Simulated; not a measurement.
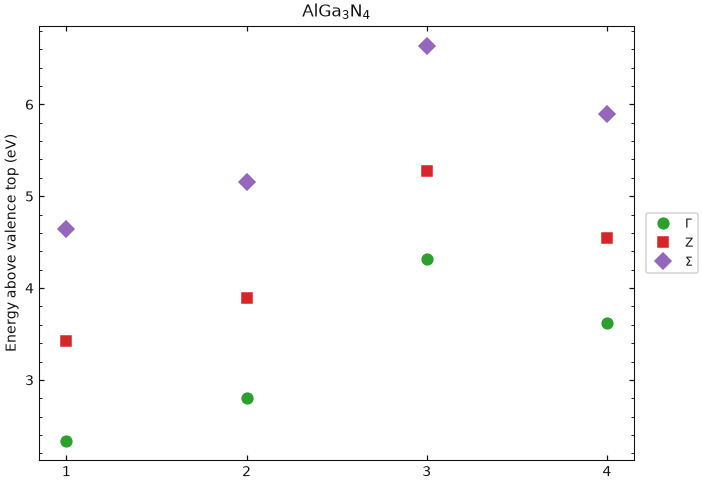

Lowest conduction level at each named k point, counted from the valence-band top at Γ, by several methods on one cell of AlGa$_{3}$N$_{4}$ (ordered alloy on zincblende lattice), space group I-42m (No. 121), 8 atoms in the primitive cell, relaxed with r2SCAN; a = 4.466 Å, c = 8.928 Å (tetragonal axes). All runs are without spin-orbit coupling and carry no moments. In reduced coordinates of the cell that was run, Z is (0.5, 0.5, −0.5) and Σ is (−0.313, 0.313, 0.313). The cell is at 6 GPa in PBE.

Question: Which column is which method? They are HSE06, PBE, r2SCAN and PBE0.

Answer: 1 is PBE; 2 is r2SCAN; 3 is PBE0; 4 is HSE06.

| method | program | Γ (eV) | Z (eV) | Σ (eV) |
| --- | --- | --- | --- | --- |
| PBE | unnamed code | 2.34 | 3.42 | 4.64 |
| r2SCAN | unnamed code | 2.80 | 3.89 | 5.16 |
| HSE06 | unnamed code | 3.62 | 4.55 | 5.90 |
| PBE0 | unnamed code | 4.32 | 5.28 | 6.64 |

Question: Does PBE0 shift these levels rigidly from PBE?

Answer: The shifts are +1.98 eV at Γ, +1.86 eV at Z and +2.00 eV at Σ, and at points that aren't plotted +2.22 eV (X), +2.17 eV (N), +2.26 eV (P) and +2.23 eV (Y): over the named points that both runs hold, a spread of 0.40 eV on a mean of 2.10 eV, so one shift describes them only roughly.

Settings. PBE: built-in PAW set, 8×8×8 k mesh, 420 eV cutoff, Fermi-Dirac smearing of 0.02 eV. r2SCAN: built-in PAW set, 8×8×8 k mesh, 500 eV cutoff, fixed occupations. HSE06: built-in PAW set, 4×4×4 k mesh, 420 eV cutoff, fixed occupations. PBE0: built-in PAW set, 4×4×4 k mesh, 420 eV cutoff, fixed occupations.

The cell was built by a generator and needn't be a form met in nature. r2SCAN, HSE06 and PBE0: the PAW data sets were made with another functional. LDA, GGA and most meta-GGA functionals understate gaps. HSE06 and PBE0: the k mesh is coarse, so the values aren't converged, least of all with exact exchange. In reduced coordinates of the cell that was run, X is (0, 0, 0.5), N is (0, 0.5, 0), P is (0.25, 0.25, 0.25) and Y is (−0.125, 0.125, 0.5).

Wall time of the runs with 8 atoms in the input: PBE band structure, 3.4 s; r2SCAN single point, 5 s; PBE0 single point, 34 s; HSE06 single point, 35 s. They ran on 4 threads of AMD EPYC 9R45 (Zen 5). Launch command: `dft run input.yaml --threads 4 --pin off --max-ram 6451MiB --backend cpu --events-out ev --progress --plain --runs-dir out`. This isn't a like-for-like benchmark. The hosts were shared with other jobs. The program was a development build.
